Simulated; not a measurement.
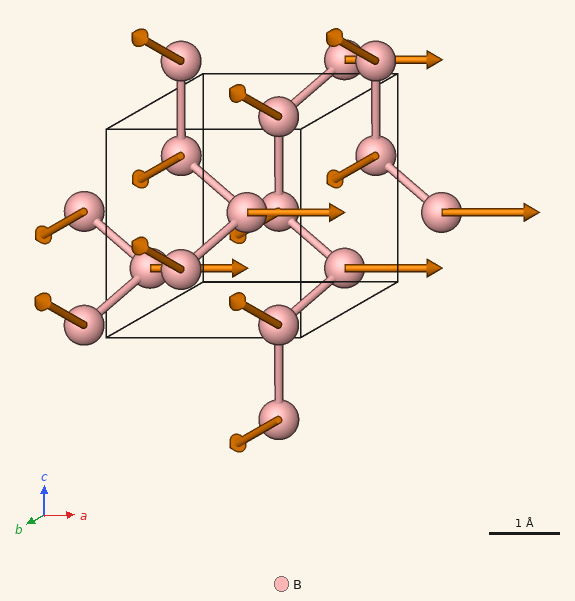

A relaxation of crystalline B (built on the trigonal selenium_152 type) (coarse preliminary run). The starting structure is drawn; orange arrows show the displacements (the part carried along by the change of the cell is left out), magnified 5 times.

A ball-and-stick model of the cell of the calculation, seen from a free direction.

Case: trigonal selenium type (P3_121, No. 152).

All numbers below come from DFT PBE, scalar-relativistic, plane waves, PAW. Settings: plane-wave cutoff 420 eV; k-point mesh 9 × 9 × 6; occupations gaussian; smearing width 0.1 eV; no spin polarisation; cell and atoms relaxed; force threshold 0.04 eV/Å; at most 70 steps.

Describe the change and its energy.

The largest moves relative to the cell, 0.28 Å, are those of B atoms. The volume changes by −6.0 %, with a = b 2.791 → 2.629 Å (−5.8 %), c 3.167 → 3.354 Å (+5.9 %). Some distances before and after: B–B 1.517 → 1.885 Å, B–B 2.196 → 1.885 Å. Bond angles that change, for instance: B–B–B 103.1° → 91.6°. The space group (tolerance 0.01 Å) goes from P3_121 (No. 152) to R-3m (No. 166). Over 6 accepted moves (8 points after the start) the energy falls by 522 meV per atom. The largest force component goes from 4.7 to 0.00015 eV/Å. Pressure: 36.54 GPa at the start and −0.13 GPa at the end. The line search rejected the trial step at point 6 of the run, counted from 0. The SCF was repeated once at an unchanged geometry on a basis and grid sized afresh for the cell, which shifted the energy by 0.1 meV per atom at most.

Cost: the PBE cell relaxation behind this (3 atoms in its input) took 16 s of wall time on one thread (processor not recorded). The program was a development build.
